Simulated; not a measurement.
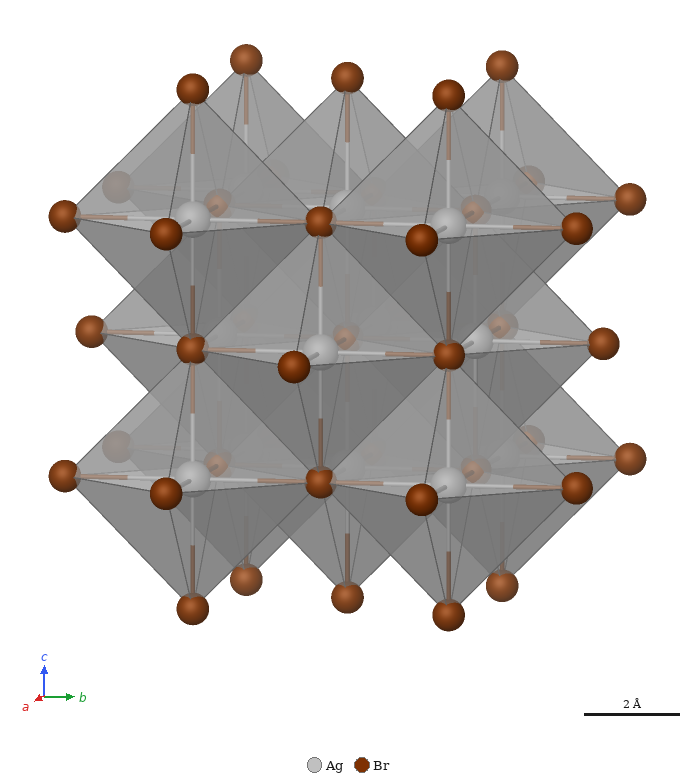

Figure 1. The structure (polyhedral view of the cell 4 times as large as that of the calculation, set on its symmetry axes, seen slightly off an axis; polyhedra are completed across the faces of the cell).

## Run report: AgBr, single-point calculation

- system: AgBr (2 atoms in the cell)
- method: DFT, gga, all-electron LAPW

The input
```yaml
crystal:
  lattice:
    - [0.0, 2.7555540564, 2.7555540564]
    - [2.7555540564, 0.0, 2.7555540564]
    - [2.7555540564, 2.7555540564, 0.0]
  atoms:
    - { symbol: Ag, position: [0.0, 0.0, 0.0] }
    - { symbol: Br, position: [0.5, 0.5, 0.5] }
kpoints:
  mp_grid: { grid: [14, 14, 14] }
scf:
  occupations: { method: fermi_dirac, width: 0.08 }
  max_iter: 60
hamiltonian:
  xc: gga
  pseudopotentials: { kind: all_electron, lapw: { basis_error: 0.001 } }
output:
  forces: true
  stress: true
  eigenvalues: true
  populations: true
```

Run on 1 thread of Arm Neoverse V1, 24 GiB of memory available, shared host.

Launch command:
```bash
dft run input.yaml --threads 1 --pin off --max-ram 2048MiB --backend cpu --events-out ev --progress --plain --runs-dir out
```

Log
```
Error: YAML parse error: error: line 15 column 7: hamiltonian.xc: unknown variant `gga`, expected one of `lda`, `lda-pw`, `pw92`, `pbe`, `pbesol`, `rpbe`, `revpbe`, `blyp`, `pbe0`, `revpbe0`, `b3lyp`, `b3lyp5`, `hse06`, `wpbeh`, `hiss`, `lc_wpbe`, `cam_b3lyp`, `hf`, `r2scan`, `r2scanh`, `r2scan0`, `r2scan50`
  --> <input>:15:7
   |
13 |   max_iter: 60
14 | hamiltonian:
15 |   xc: gga
   |       ^ hamiltonian.xc: unknown variant `gga`, expected one of `lda`, `lda-pw`, `pw92`, `pbe`, `pbesol`, `rpbe`, `revpbe`, `blyp`, `pbe0`, `revpbe0`, `b3lyp`, `b3lyp5`, `hse06`, `wpbeh`, `hiss`, `lc_wpbe`, `cam_b3lyp`, `hf`, `r2scan`, `r2scanh`, `r2scan0`, `r2scan50`
16 |   pseudopotentials: { kind: all_electron, lapw: { basis_error: 0.001 } …
17 | output:
   |
```

What the run reported

| quantity | value |
| --- | --- |
| outcome | refused by the program |
| space group (tolerance 0.01 Å) | Fm-3m (225) |

The input was spoiled on purpose: an unknown functional (`hamiltonian.xc`). The program refused the input: “YAML parse error: error: line 15 column 7: hamiltonian.xc: unknown variant `gga`, expected one of `lda`, `lda-pw`, `pw92`, `pbe`, `pbesol`, `rpbe`, `revpbe`, `blyp`, `pbe0`, `revpbe0`, `b3lyp`, `b3lyp5`, `hse06`, `wpbeh`, `hiss`, `lc_wpbe`, `cam_b3lyp`, `hf`, `r2scan`, `r2scanh`, `r2scan0`, `r2scan50` --> …”

Timing: the run behind this (2 atoms in its input) lasted 0.02 s of wall time on one thread of Arm Neoverse V1. The machine was shared with other jobs. The program was a development build.
